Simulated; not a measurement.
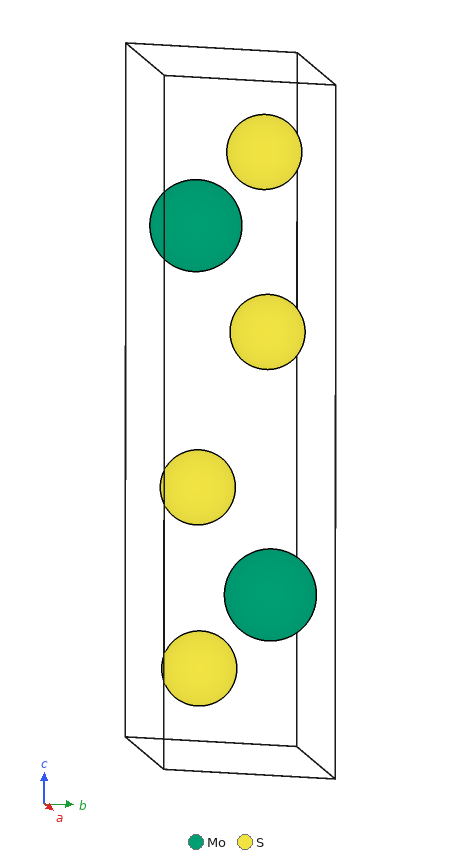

Spheres-only drawing of the structure, looking slightly off an axis. Lines trace the edges of the cell (the run's own, in a reduced setting).

```
CELL_PARAMETERS angstrom
-1.54037 2.65976 -0.00524
1.57722 2.68103 -0.00358
-0.00657 0.02010 -12.27902
ATOMIC_POSITIONS crystal
Mo 0.33677 0.33399 0.75714
Mo 0.65587 0.69846 0.24495
S 0.31251 0.35186 0.37908
S 0.67270 0.65704 0.88347
S 0.30173 0.36356 0.11776
S 0.69477 0.67178 0.62536
```

Theory: DFT, PAW plane waves, r2SCAN. Numerical settings: a 500 eV plane-wave basis, k-points about 0.34 Å⁻¹ apart, Fermi-Dirac smearing of 0.1 eV, no spin polarisation.

> How are the electrons shared out in a Bader analysis?

Mo +1.27 e; S -0.64 e.

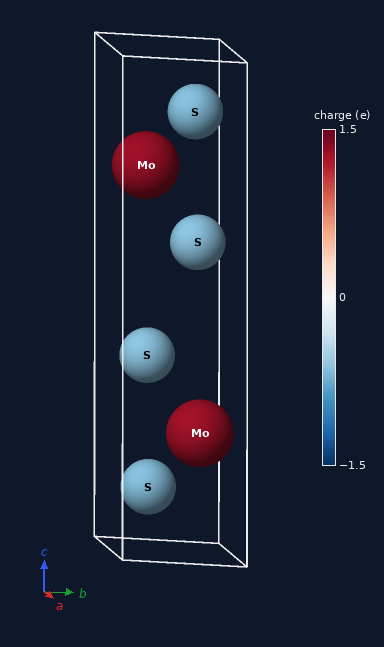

The atoms coloured by those charges.

Note that this is a generated cell, made by substituting some atoms of a known structure, with the atoms shaken, and that it hasn't been relaxed. It was run through an electronic-structure code as a DFT input.

At this level of theory the cell isn't at rest (compressed, at 5 GPa and force components up to 1.4 eV/Å), so its distances can differ from those at equilibrium, the more so the softer the solid.

The run behind this (6 atoms in its input) needed 59 s on 2 threads (processor not recorded). The program was a development build.
